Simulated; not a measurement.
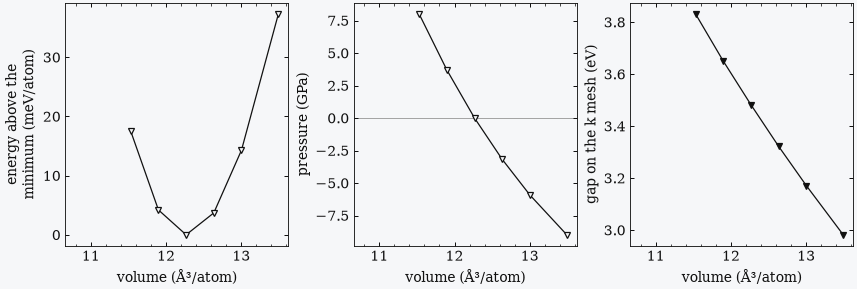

The plot gives the computed energy above the minimum, pressure and gap on the k mesh against volume for MgO, space group F-43m (No. 216) (cell built by us, not taken from a database).

Cell as given: a = 3.261 Å, b = 3.261 Å, c = 3.261 Å, α = 60.00°, β = 60.00°, γ = 60.00°; 2 atoms.

Computed with an electronic-structure code: third-order Birch-Murnaghan fit to density functional energies at scaled volumes of the given relaxed cell, shape and atoms relaxed at each volume (as far as symmetry leaves them free); energies count from the fitted minimum; plane waves with PAW datasets, Γ-centred k mesh. Level: PBE, no spin polarisation.

- wave cutoff: 420 eV
- k mesh: 8×8×8
- occupations: Gaussian
- smearing width: 0.02 eV

The points at volume 10.794 Å³/atom and 11.162 Å³/atom are left out of the plot. What values does the calculation give there?

```csv
volume (Å³/atom),energy above the minimum (meV/atom),pressure (GPa),gap on the k mesh (eV)
10.794,77.9,18.89,4.227
11.162,41.5,13.03,4.021
```

Wall time of the runs with 2 atoms in the input, where recorded: PBE single point (7 runs), 0.98 to 1.3 s each; PBE cell relaxation, 2.6 s. They ran on one thread of Arm Neoverse V1. Each time covers all that its run computed. The hosts were shared, and the program was a development build.
